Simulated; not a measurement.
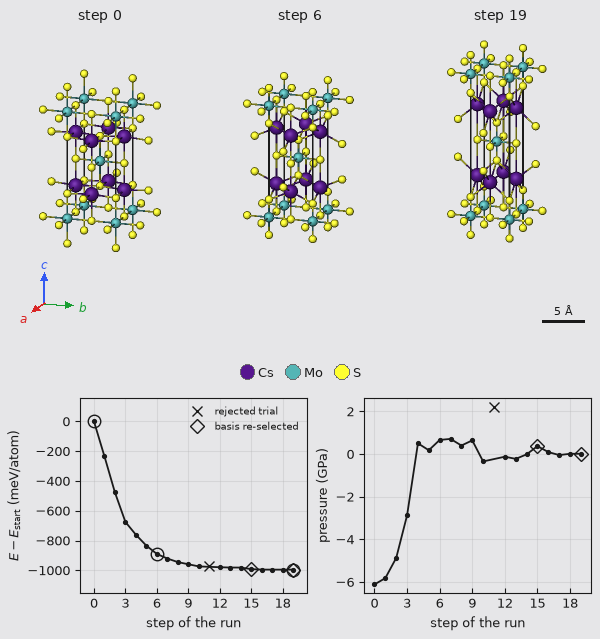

Frames of a relaxation of a crystal of Cs2MoS4 (built on the Li2VF4-139 type type), marked on the history of the run. A ball-and-stick model of the conventional cell (2 times the calculation's cell), seen slightly off an axis. Lengths and directions refer to the drawn axes.

Method: DFT, PBEsol, plane waves, PAW. Settings: plane-wave cutoff 420 eV; k-point mesh 6 × 6 × 6; occupations fermi dirac; smearing width 0.03 eV; no spin polarisation; cell and atoms relaxed; force threshold 0.01 eV/Å; at most 120 steps.

Q: Describe the path.

A: The largest moves relative to the cell, 1.77 Å, are those of S atoms. Cs and Mo stay in place. The drawn cell changes as follows: a = b 6.122 → 4.900 Å (−20.0 %), c 13.203 → 17.568 Å (+33.1 %); the volume changes by −14.8 %. Some distances before and after: Cs–S 3.301 → 4.392 Å, Cs–Cs 4.329 → 3.465 Å, Mo–S 3.092 → 2.344 Å, Mo–S 3.061 → 2.450 Å. Bond angles that change, for instance: S–Cs–S 172.2° → 100.2°, Cs–S–Cs 172.2° → 100.2°, Cs–S–Mo 93.9° → 129.9°. The space group stays I4/mmm (No. 139). The energy falls by 995 meV per atom in 16 accepted moves (19 points after the start). The largest force component goes from 2.6 to 0.0008 eV/Å. Pressure: −6.11 GPa at the start and 0.02 GPa at the end. The line search rejected the trial step at point 11 of the run, counted from 0. The SCF was repeated twice at an unchanged geometry on a basis and grid sized afresh for the cell, which shifted the energy by 10.5 meV per atom at most. The run took 89 s on 4 threads of Arm Neoverse V1, on a shared host, peak memory 0.81 GiB. Energy changes below include the shifts from bases selected anew. From step 0 to 6: S atoms move most (1.04 Å), volume −15.2 %, energy −890 meV per atom. From step 6 to 19: S atoms move most (0.45 Å), volume +0.5 %, energy −105 meV per atom.
